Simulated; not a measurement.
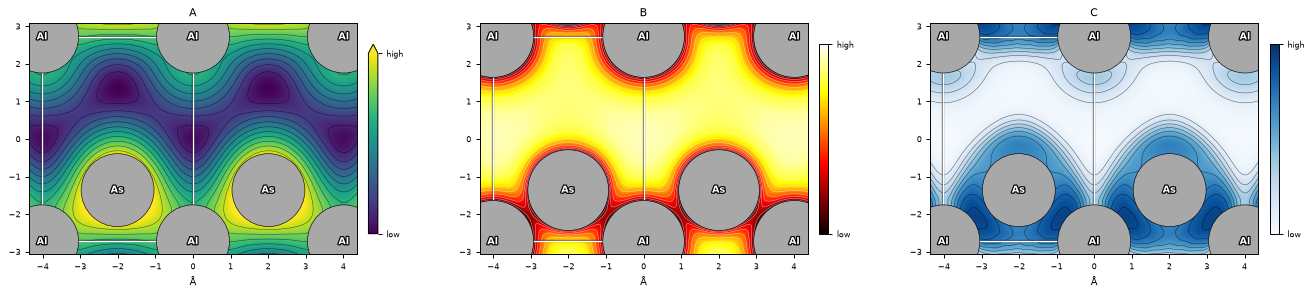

AlAs: 3 fields on the (100) plane of the conventional cell, with unlabelled colour scales. Grey discs cover the atomic cores.

Space group I-4m2; started from the zincblende prototype, which need not be the ambient phase; changed on purpose from its base cell (uniaxial z strain -4.0%); computed pressure about 3 GPa in this cell.

Computed with DFT, r2SCAN with spin-orbit coupling, plane waves, PAW.

The calculation's input:

```
crystal:
  lattice:
    - [0.0, 2.8389246377, 2.7253676522]
    - [2.8389246377, 0.0, 2.7253676522]
    - [2.8389246377, 2.8389246377, 0.0]
  atoms:
    - { symbol: Al, position: [0.0, 0.0, 0.0] }
    - { symbol: As, position: [0.25, 0.25, 0.25] }
kpoints:
  mp_grid: { grid: [8, 8, 8] }
  band_path:
    path:
      - [0.0, 0.0, 0.0]
      - [-0.5, -0.5, 0.0]
      - [-0.375, -0.375, 0.25]
      - [-0.375, 0.0, 0.375]
      - [0.0, 0.0, 0.5]
      - [-0.5, -0.25, 0.25]
    npoints: 1
hamiltonian:
  xc: r2scan
scf:
  occupations: { method: fermi_dirac, width: 0.02 }
  n_extra_bands: 8
magnetization:
  noncollinear: true
  spin_orbit: true
output:
  forces: true
  stress: true
  eigenvalues: true
  write_density: true
  write_potential: true
  elf: true
  volumetric_format: npy
```

Below, planes, directions and counts refer to the conventional cell (a = 4.01 Å, b = 4.01 Å, c = 5.45 Å, α = 90.00°, β = 90.00°, γ = 90.00°).

> The panels show electron localisation function, electrostatic potential energy of an electron and valence pseudo-density in some order. Assign them.

Panel A: valence pseudo-density. Panel B: electrostatic potential energy of an electron (low next to the atoms, rising into the space between them). Panel C: electron localisation function. From the grid: Al–As (2.43 Å): ρ at the midpoint is about 0.51 e/Å³; the ELF peaks at about 0.95 between the atoms (a covalent bond).

Cost: the run behind this (2 atoms in its input) took 5.8 s of wall time on one NVIDIA H100 GPU, with 2 threads of AMD EPYC 7R13 (Zen 3). The host was shared, so the time is rough. The program was a development build.
